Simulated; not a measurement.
Consider YGe$_{2}$.

The calculation's input:

```
crystal:
  lattice:
    - [0.0, 3.9596353411, 3.9596353411]
    - [3.9596353411, 0.0, 3.9596353411]
    - [3.9596353411, 3.9596353411, 0.0]
  atoms:
    - { symbol: "Y", position: [0.5, 0.5, 0.5] }
    - { symbol: "Y", position: [0.75, 0.75, 0.75] }
    - { symbol: Ge, position: [0.125, 0.125, 0.125] }
    - { symbol: Ge, position: [0.625, 0.125, 0.125] }
    - { symbol: Ge, position: [0.125, 0.125, 0.625] }
    - { symbol: Ge, position: [0.125, 0.625, 0.125] }
basis:
  ecutwfc: 500
kpoints:
  mp_grid: { grid: [8, 8, 8] }
hamiltonian:
  xc: r2scan
scf:
  occupations: { method: gaussian, width: 0.1 }
output:
  forces: true
  stress: true
  eigenvalues: true
  write_density: true
  write_potential: true
  elf: true
  volumetric_format: npy
relax:
  adjacent_minimum: "off"
  f_tol: 0.01
  max_steps: 80
  cell: { stress_tol: 0.05 }
```

Launched as:

```sh
dft run input.yaml --threads 1 --pin off --max-ram 2560MiB --backend cpu --events-out ev --progress --plain --runs-dir out
```

Below, planes, directions and counts refer to the conventional cell (a = 7.92 Å, b = 7.92 Å, c = 7.92 Å, α = 90.00°, β = 90.00°, γ = 90.00°).

The fields are those of the relaxed geometry.

Space group Fd-3m; started from the cubic Laves (C15)_227 prototype, which need not be the ambient phase.

All numbers below come from an electronic-structure code, DFT r2SCAN, scalar-relativistic, plane waves, PAW.

> Predict the valence pseudo-density and electron localisation function between the atoms.

Y–Ge (3.28 Å): ρ is about 0.13 e/Å³ halfway; the ELF peaks at about 0.55 in the valence shell of Ge, 1.2 Å from its nucleus, and drops to about 0.10 between the two atoms; no localised pair shows between them.

> Does the calculation give a band gap?

It has no gap at the Fermi level in this calculation.

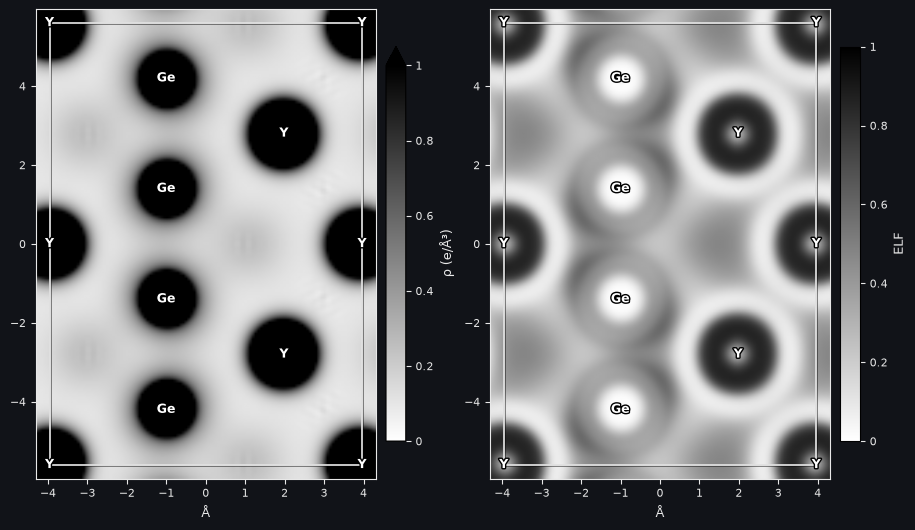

Computed valence pseudo-density and electron localisation function on the (110) plane of the conventional cell, in this order. 

In a PAW calculation such maps are meaningful between the atoms, not at the nuclei.

The r2SCAN cell relaxation behind this (6 atoms in its input) took 80 s (wall time) on one thread of Arm Neoverse V1, with a peak memory of 0.88 GiB. The host was shared, so the time is rough. The program was a development build.
